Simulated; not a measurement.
Consider SnSe.

The calculation's input:

```
crystal:
  lattice:
    - [4.4461140024, 0.0, 0.0]
    - [-2.2230570012, 3.8504476741, 0.0]
    - [0.0, 0.0, 6.3515919646]
  atoms:
    - { symbol: Sn, position: [0.0, 0.0, 0.0] }
    - { symbol: Sn, position: [0.0, 0.0, 0.5] }
    - { symbol: Se, position: [0.3333333333, 0.6666666667, 0.25] }
    - { symbol: Se, position: [0.6666666667, 0.3333333333, 0.75] }
basis:
  ecutwfc: 500
kpoints:
  mp_grid: { grid: [12, 12, 8] }
hamiltonian:
  xc: r2scan
scf:
  occupations: { method: gaussian, width: 0.1 }
output:
  forces: true
  stress: true
  eigenvalues: true
  write_density: true
  write_potential: true
  elf: true
  volumetric_format: npy
relax:
  adjacent_minimum: "off"
  f_tol: 0.01
  max_steps: 80
  cell: { stress_tol: 0.05 }
```

Command:

```sh
dft run input.yaml --threads 1 --pin off --max-ram 3072MiB --backend cpu --events-out ev --progress --plain --runs-dir out
```

Below, planes, directions and counts refer to the conventional cell (a = 4.13 Å, b = 4.13 Å, c = 7.49 Å, α = 90.00°, β = 90.00°, γ = 120.00°).

The fields are those of the run's last geometry, not of the input's.

Space group P6₃/mmc; started from the nickel arsenide_194 prototype, which need not be the ambient phase.

Computed with an electronic-structure code, DFT r2SCAN, scalar-relativistic, plane waves, PAW.

**Predict the valence pseudo-density and electron localisation function between the atoms.**

Sn–Se (3.03 Å): the density is about 0.22 e/Å³ at the midpoint; the ELF is about 0.40 at the midpoint.

**Does the calculation give a band gap?**

It has no gap at the Fermi level in this calculation.

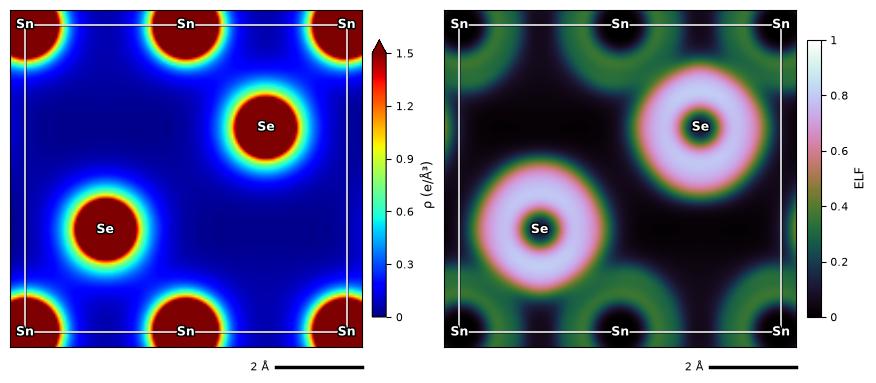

Computed valence pseudo-density and electron localisation function on the (110) plane of the conventional cell, in this order. 

The r2SCAN cell relaxation behind this (4 atoms in its input) took 6.9 min of wall time on one thread of Arm Neoverse V2, with a peak memory of 0.9 GiB. The host was shared, so the time is rough. The program was a development build.
